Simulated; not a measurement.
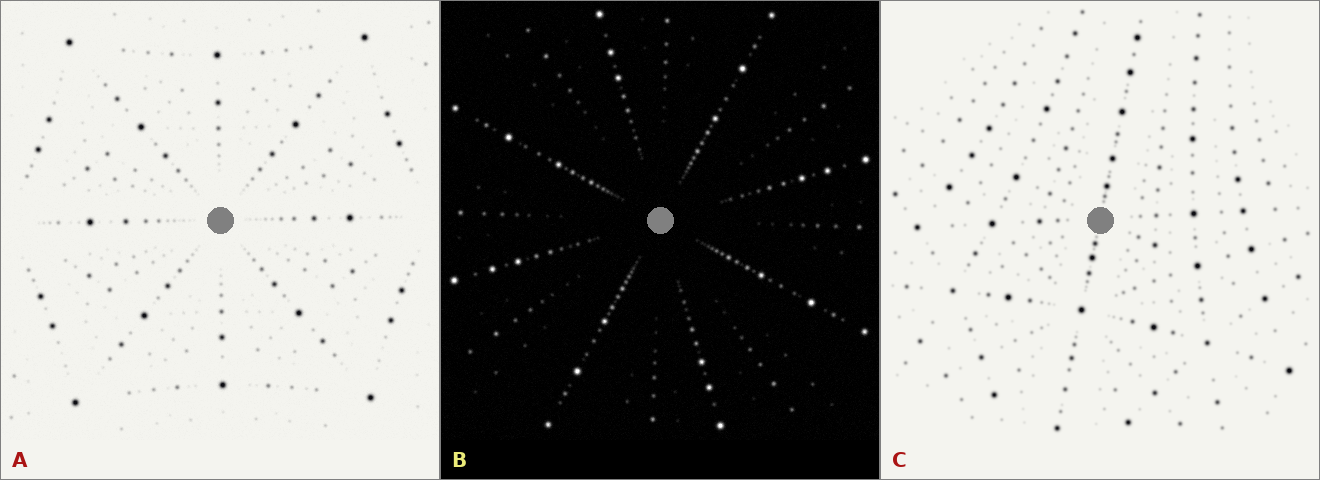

Simulated back-reflection Laue patterns (white X-rays, 0.45 to 2.2 Å, flat plate covering ±45° about the beam, kinematic intensities, seen from the source). Crystal: CaHF, space group P4/nmm (No. 129), a = 3.43 Å, c = 5.92 Å. Structure: coordinates from a relaxation with the program, DFT, PAW plane waves, r2scan; the starting structure was generated, so it need not be a known form of this composition.

> The directions [001], [110], [111] point towards the source, in some order. Which is which?

A: [110], symmetry 2mm (a twofold axis with two mirror lines). B: [001], symmetry 4mm (a fourfold axis with mirror lines). C: [111], symmetry m (one mirror line). The Laue class is 4/mmm.

Run time: the run behind this (6 atoms in its input) took 45 s on 2 threads (processor not recorded). The program was a development build.
